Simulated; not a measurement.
## Run report: RbCl, single-point calculation

The run: single-point calculation of RbCl (Pm-3m, 2 atoms in the cell). Method and program: DFT, LDA, plane waves, PAW, no spin polarisation.

The structure was built on a prototype by a generator. Some settings of this run were made unusual or wrong on purpose. The geometry comes from this level: r2SCAN. Figures and captions count atoms from 1; the log counts them from 0 in places.

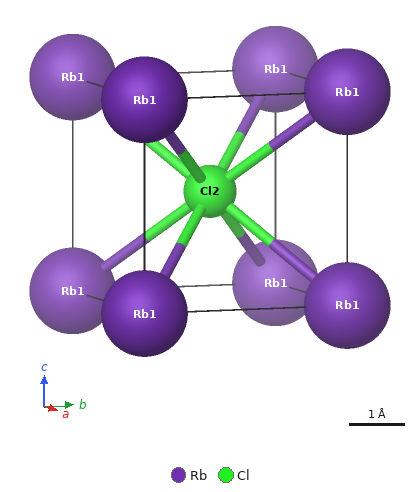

**Figure 1.** The input geometry (ball-and-stick view of the cell of the calculation, seen slightly off an axis; atoms are numbered from 1 in the order of the input). An atom can appear more than once, as a periodic image.

Outcome

| quantity | value |
| --- | --- |
| outcome | converged |
| space group (tolerance 0.01 Å) | Pm-3m (221) |
| electrons treated | 16 |
| free energy | −4218.6968 eV |
| Fermi energy | 2.367 eV |
| gap on the k-point mesh | 4.53 eV |
| hardware | 4 threads of Arm Neoverse V2, 24 GiB of memory available, shared host |
| wall time | 2.2 s (CPU time 6.8 s) |
| peak memory | 0.36 GiB |

Some settings of this run were drawn to be unusual or wrong. It converged; results that depend on the unusual settings are not reference values.

Input
```yaml
crystal:
  lattice:
    - [3.9324528431, 0.0, 0.0]
    - [0.0, 3.9324528431, 0.0]
    - [0.0, 0.0, 3.9324528431]
  atoms:
    - { symbol: Rb, position: [0.0, 0.0, 0.0] }
    - { symbol: Cl, position: [0.5, 0.5, 0.5] }
kpoints:
  mp_grid: { grid: [4, 4, 4] }
hamiltonian:
  xc: lda
scf:
  occupations: { method: fixed }
output:
  optics:
    e_range: [0.5, 15]
    de: 0.2
    sigma: 5
    scissors: 0
    scheme: gaussian
    bands: auto
```

Run as:
```bash
dft run input.yaml --threads 4 --pin off --max-ram 3686MiB --backend cpu --events-out ev --progress --plain --runs-dir out
```

What the program printed
```
Engine: dft, aarch64-unknown-linux-gnu
Pseudopotentials: kind: paw
Pseudopotential: Rb, paw, valence charge 9, recommended cutoff 420 eV (normal), Rb.paw
Pseudopotential: Cl, paw, valence charge 7, recommended cutoff 420 eV (normal), Cl.paw
Functional definition: SPW92
  exchange = slater_x
  correlation = pw_c
Crystal: 2 atoms, lattice volume = 60.812 Å³
Basis set: ecut = 420 eV, 1213 PW (Γ)
Bands: 12, of which v1, the nominal top of the filled ones, is band 8 counted from 1 (7 counted from 0)
Symmetry: 48 space group operations
Space group: Pm-3m (ITA 221), of the structure as read, at distance tolerance 3.9e-5 Å
k-points: 10 of 64
Non-local potential: Rb, projectors of the file, l = 0: 3, l = 1: 2, l = 2: 2
Non-local potential: Cl, projectors of the file, l = 0: 2, l = 1: 2, l = 2: 2
PAW form: soft (Blöchl's): semilocal exchange-correlation on the pseudo side does not see the compensation charge
PAW frozen core: Rb, regenerated for the run's functional, and the local potential with it (the file was generated under x = pbe(κ = 0.804, μ = 0.2195149727645171), c = pbe(β = 0.06672455060314922))
PAW frozen core: Cl, regenerated for the run's functional, and the local potential with it (the file was generated under x = pbe(κ = 0.804, μ = 0.2195149727645171), c = pbe(β = 0.06672455060314922))
PAW one-centre angular grid: Rb, 110 points (default); XC on 64 Gauss nodes
PAW one-centre angular grid: Cl, 110 points (default); XC on 64 Gauss nodes
Initial density: superposition of atomic densities (neutral atoms: chi_scale 0, normalization atom), corrected by the library's trained network
Initial wavefunctions: pseudopotential atomic-orbital guess
Functional: x = slater, c = lda
SCF iter   1: F=—  HF=-4218.704600 eV  |F-HF|=—  |Δ(HF+E_count)|=         —  Δρ=6.17e-3  dr2=2.61e-2  ethr=1.77e-3  ⟨swp⟩=6.0  Hψ=689  notcnv=0  defer=16
preconditioner: auto → none  [insulator: Δε(μ)=4.395 eV  Ē_g=13.586 eV  n_scr=6 (ndim 8)  ℏωp=17.8 eV  f_vac=0.000  ε∞_Penn≈2.7]
SCF iter   2: F=—  HF=-4218.697487 eV  |F-HF|=—  |Δ(HF+E_count)|=   7.11e-3  Δρ=2.80e-3  dr2=2.45e-3  ethr=1.63e-4  ⟨swp⟩=2.4  Hψ=256  notcnv=0  defer=17
SCF iter   3: F=—  HF=-4218.696886 eV  |F-HF|=—  |Δ(HF+E_count)|=   6.00e-4  Δρ=1.15e-3  dr2=4.67e-4  ethr=1.53e-5  ⟨swp⟩=2.0  Hψ=176  notcnv=0  defer=17
SCF iter   4: F=—  HF=-4218.696777 eV  |F-HF|=—  |Δ(HF+E_count)|=   1.09e-4  Δρ=4.50e-5  dr2=3.73e-7  ethr=2.92e-6  ⟨swp⟩=1.2  Hψ=125  notcnv=0  defer=16
SCF iter   5: F=—  HF=-4218.696777 eV  |F-HF|=—  |Δ(HF+E_count)|=   3.98e-8  Δρ=9.50e-6  dr2=2.17e-8  ethr=2.33e-9  ⟨swp⟩=2.9  Hψ=241  notcnv=0  defer=7
SCF iter   6: F=—  HF=-4218.696777 eV  |F-HF|=—  |Δ(HF+E_count)|=   7.07e-9  Δρ=2.56e-6  dr2=1.47e-9  ethr=1.36e-10  ⟨swp⟩=2.0  Hψ=200  notcnv=0  defer=7
SCF iter   7: F=—  HF=-4218.696777 eV  |F-HF|=—  |Δ(HF+E_count)|=  2.84e-10  Δρ=2.66e-7  dr2=3.44e-11  ethr=9.21e-12  ⟨swp⟩=2.0  Hψ=160  notcnv=0  defer=7
SCF iter   8: F=-4218.696777 eV  HF=-4218.696777 eV  |F-HF|=0.00e0  |Δ(HF+E_count)|=  1.00e-11  Δρ=2.73e-8  dr2=2.32e-13  ethr=1.00e-12  ⟨swp⟩=5.8  Hψ=630  notcnv=0
SCF 1 converged in 8 iterations: F = -4218.696777 eV  dr2 = 2.32e-13
  greatest PAW one-centre occupation: 0.973 electrons in one spin orbital (limit 2), on the Rb atom at site 0 (counted from 0), in its partial waves of l = 0
NSCF: frozen V_eff on 10 k-points
Optics k sum: 0 of 10 k-points
Optics k sum: 1 of 10 k-points
Optics k sum: 2 of 10 k-points
Optics k sum: 3 of 10 k-points
Optics k sum: 4 of 10 k-points
Optics k sum: 5 of 10 k-points
Optics k sum: 6 of 10 k-points
Optics k sum: 7 of 10 k-points
Optics k sum: 8 of 10 k-points
Optics k sum: 9 of 10 k-points
Optics k sum: 10 of 10 k-points
Optics k sum: 0 of 10 k-points
Optics k sum: 1 of 10 k-points
Optics k sum: 2 of 10 k-points
Optics k sum: 3 of 10 k-points
Optics k sum: 4 of 10 k-points
Optics k sum: 5 of 10 k-points
Optics k sum: 6 of 10 k-points
Optics k sum: 7 of 10 k-points
Optics k sum: 8 of 10 k-points
Optics k sum: 9 of 10 k-points
Optics k sum: 10 of 10 k-points
output.optics: what the bands over the 66 summed would add to eps1, eps2 and the energy-loss function is held between a lower and an upper bound (3 Lanczos steps). eps1, eps2 and their loss function (loss_summed_bands) are given on every row as the summed bands alone make them. Along an axis, on a row where the two bounds hold the loss function to about 1 % of the greater of itself and 0.5 % of |1/eps|, its cell (loss_completed) is given, with the completed eps1 and eps2 that it is formed of (a cell that is left empty reads nan in the table and null in the record). The two bounds hold it so along every axis on all 73 rows up to 15.000 eV. Under auto the run first worked up to 24.761 eV and, since the loss function's greatest value, with its upper flank down to half of it, did not stand under that energy, then up to 28.800 eV. The run works to bound the rows up to 28.800 eV and no higher ones: a peak of the loss function over that energy may be left empty with no warning. To have the run work for it, set output.optics.bands.spectra_wanted_up_to to a higher energy. perfect_screening_sum, loss_f_sum_n_eff and, beside carriers, perfect_screening_limit are those of loss_summed_bands: over the bounded function the two sums would run over rows that are not all bounded, and lack what the bands left out lay past the top of the energy grid. Bounded is said of the bands left out alone, which are those that the basis at basis.ecutwfc holds: it says nothing of that cutoff, of the k-point mesh, of what the sum inside its cells errs by (eps2_relative_error), of the factors of all_electron_strengths, nor of how far the SCF is converged. The bands left out are taken at the k-points, and what their mean over the points' cells stands off that by is in neither bound: the run's estimate of it, which the test of a row counts in, is 0.00 % of |eps| at the most among the values given; where the mean stood off by over 0.5 % the points' spread read 0.1 to 3 times that
SCF converged after 8 iterations
Free energy (F): -4218.696777 eV
Harris-Foulkes:  -4218.696777 eV  (|F-HF|=0.00e0)
Internal energy: -4218.696777 eV  (E = F + TS)
E sigma→0 (E₀):  -4218.696777 eV
Fermi energy:    2.367137 eV
--- Per-component energies (eV) ---
  E_band       = -90.721915
  E_kinetic    = 354.037023
  E_local      = -716.453218  (includes V_loc(G=0)·N_el)
  E_nonlocal   = 207.415299
  E_hartree    = 180.361985
  E_xc         = -235.394865
  E_vxc        = -258.391707  (∫ρ·V_xc dr)
  E_paw        = -3148.811046  (= ΣΔE_a)
  E_vpaw       = -38.053388  (= ΣTr[D̂ρ^β])
  E_aug_tail   = 0.000097  (compensation charges beyond the density's cutoff)
  E_ewald      = -860.313803
  E_core_change = 0.461751  (= ΣΔE_core)
  E_smearing   = -0.000000  (= −TS)
  E_closure    = -0.000000  (closes the sum)
  Σ components = -4218.696777   (vs F -4218.696777, Δ=0.00e0)
--- Band table (eV; the first three rows and the last of 10) ---
  k-point 0: bands = ["-22.1110", "-9.9682", "-6.0181", "-6.0181", "-6.0181", "2.2716", "2.2716", "2.2716", "6.9017", "8.2902", "8.2902", "13.2025"]
  k-point 1: bands = ["-22.0922", "-9.9804", "-6.1417", "-5.9809", "-5.9809", "1.4092", "2.2140", "2.2140", "8.2540", "8.7831", "9.5203", "12.9000"]
  k-point 2: bands = ["-22.0732", "-9.9982", "-6.2431", "-5.9429", "-5.9429", "0.7538", "2.1531", "2.1531", "9.6554", "10.1901", "10.3498", "11.8373"]
  k-point 9: bands = ["-22.0065", "-9.6434", "-6.3626", "-6.3626", "-6.3626", "1.0869", "1.0869", "1.0869", "11.6874", "11.6874", "11.6874", "11.9134"]
```

File optics_head.txt
```
# E[eV]	eps2_xx	eps2_yy	eps2_zz	eps2_xy	eps2_xz	eps2_yz	eps1_xx	eps1_yy	eps1_zz	eps1_xy	eps1_xz	eps1_yz	loss_summed_bands_xx	loss_summed_bands_yy	loss_summed_bands_zz	eps1_completed_xx	eps1_completed_yy	eps1_completed_zz	eps2_completed_xx	eps2_completed_yy	eps2_completed_zz	loss_completed_xx	loss_co
# format = dft-optics/6
# eps_inf(xx yy zz) = 3.400801 3.400801 3.400801
# eps_inf_bands = all
# eps_inf_summed_bands(xx yy zz) = 3.397024 3.397024 3.397024
# eps_inf_completed(xx yy zz) = 3.400801 3.400801 3.400801
# k_sum = mesh_cells
# eps2_relative_error = 0.0002
# eps_inf_relative_error = 0.0039
# f_sum_n_eff(xx yy zz) = 14.245882 14.245882 14.245882 of n_electrons = 16.000000
# f_sum_n_eff_momentum_only(xx yy zz) = 17.081315 17.081315 17.081315
# loss_f_sum_n_eff(xx yy zz) = 14.246944 14.246944 14.246944
# perfect_screening_sum(xx yy zz) = 0.705625 0.705625 0.705625
# perfect_screening_sum_on_rows(xx yy zz) = 0.705625 0.705625 0.705625
# the maxima of the summed bands' own loss function (the loss_summed_bands columns) are measured between the rows too: peak_sampling_summed_bands says what part of their heights the rows count for, and missed_extrema_summed_bands lists those of which they count for under four fifths, the half width
# peak_sampling_summed_bands_xx(least_part_sampled least_sampled_at_ev n_extrema n_missed) = none
# peak_sampling_summed_bands_yy(least_part_sampled least_sampled_at_ev n_extrema n_missed) = none
# peak_sampling_summed_bands_zz(least_part_sampled least_sampled_at_ev n_extrema n_missed) = none
# peak_sampling_completed and missed_extrema_completed say the same of the loss function that is bounded in the bands left out (the loss_completed columns), of its maxima between two points that are bounded alone
# peak_sampling_completed_xx(least_part_sampled least_sampled_at_ev n_extrema n_missed) = none
# peak_sampling_completed_yy(least_part_sampled least_sampled_at_ev n_extrema n_missed) = none
# peak_sampling_completed_zz(least_part_sampled least_sampled_at_ev n_extrema n_missed) = none
# n_bands = 66
# n_bands_set_by = photon_energy
# the loss_summed_bands columns' heights are not shown to be converged in n_bands (drawn for output.optics.bands)
# valid_up_to_ev = 33.378218
# least_direct_gap_ev = 4.630179e0 at k(fractional) = 0.000000 0.000000 0.000000, k_point = 0, channel = 0, bands = 7 8 (counted from 0)
# evaluated_top_ev = 103.200000
# all_electron_strengths = true
# band_completion = completed
# the eps1, eps2 and loss_summed_bands columns, and eps_inf_summed_bands or eps1_interband_at_0, are the summed bands' own on every row. eps_inf is eps_inf_completed where that is given along all three axes. loss_summed_bands is the loss function of that eps1 and eps2 (beside carriers the total's).
# response = whole
# tolerance = 0.01
# method = lanczos_chains
# lanczos_steps = 3
# chains_run = together
# ended_by = wanted_rows_settled
# boundable_up_to_ev = 33.378208
# wanted_up_to_ev = 28.800000
# the run works to bound the rows up to wanted_up_to_ev and no higher ones, so that a peak of the completed columns over that energy may read nan with no warning: a higher spectra_wanted_up_to under output.optics.bands (a deck at auto types it in the place of auto) has the run work for it too
# change_inside_cells = 0.0000 (estimated)
# the bands left out are taken at the k-points, and what their mean over the points' cells stands off that by is in neither bound: this much, as a part of |eps| at the most among the values given, which the test of a row counts in (under method = linear_solves it holds an estimate of how far a sum a
# bound_at_0(xx yy zz) = bounded bounded bounded
# rows_by_bound_xx(bounded bounds_too_wide limited_by_band_error limited_by_mesh_spread above_boundable_range not_finite) = 73 0 0 0 0 0
# rows_by_bound_yy(bounded bounds_too_wide limited_by_band_error limited_by_mesh_spread above_boundable_range not_finite) = 73 0 0 0 0 0
# rows_by_bound_zz(bounded bounds_too_wide limited_by_band_error limited_by_mesh_spread above_boundable_range not_finite) = 73 0 0 0 0 0
# bounded_ranges_ev_xx = 0.600000-15.000000
# bounded_ranges_ev_yy = 0.600000-15.000000
# bounded_ranges_ev_zz = 0.600000-15.000000
```
